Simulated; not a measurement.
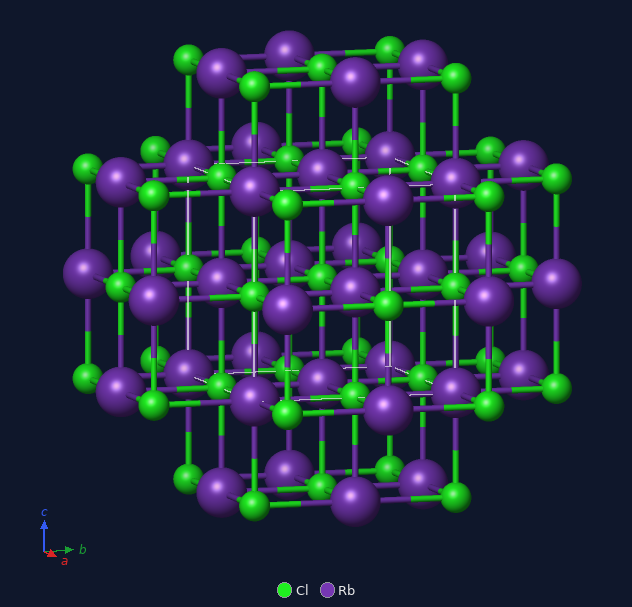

The figure gives a ball-and-stick picture of the atoms, viewed slightly off an axis. The parallelepiped is the drawn cell (a repeat of the simulation cell). Atoms just outside the outline that bond to atoms inside are added.

RbCl, a = 6.744 Å, b = 6.612 Å, c = 6.612 Å, α = 90.00°, β = 90.00°, γ = 90.00°. Strictly the space group is I4/mmm (No. 139, within 0.01 Å). It is a distorted form of a face-centred cubic structure, space group Fm-3m (No. 225) within 0.25 Å: rock salt (NaCl type). Provenance: a structure type filled with these elements by a generator (whether the compound takes this form wasn't checked). The cell was then strained or its atoms displaced on purpose. It was run through an electronic-structure code as a DFT input.

This one geometry was computed with an electronic-structure code (DFT, plane waves, PAW) at three levels of theory: HSE06, PBE and r2SCAN. It was relaxed with r2SCAN and then strained.

**How does the band gap change with the level of theory?**

PBE: a gap of 4.89 eV, direct; r2SCAN: a gap of 5.48 eV, direct; HSE06: a gap of 6.18 eV, direct.

**Collect the results in a table.**

| level | cutoff (eV) | k-mesh of the run's cell | gap (eV) | pressure (GPa) |
| --- | --- | --- | --- | --- |
| HSE06 | 420 | 4×4×4 | 6.18 | 0.0 |
| PBE | 420 | 6×6×6 | 4.89 | 0.3 |
| r2SCAN | 500 | 6×6×6 | 5.48 | -0.3 |

Gaps are taken on the k-mesh, the band path or extra points of each run.

Wall-clock times with 2 atoms in the input: PBE single point, 0.79 s; r2SCAN single point, 2 s; HSE06 single point, 13 s. They ran on 4 threads of Arm Neoverse V1. Launch command: `dft run input.yaml --threads 4 --pin off --max-ram 4608MiB --backend cpu --events-out ev --progress --plain --runs-dir out`. Each time covers all that its run computed. The hosts were shared with other jobs. The program was a development build.
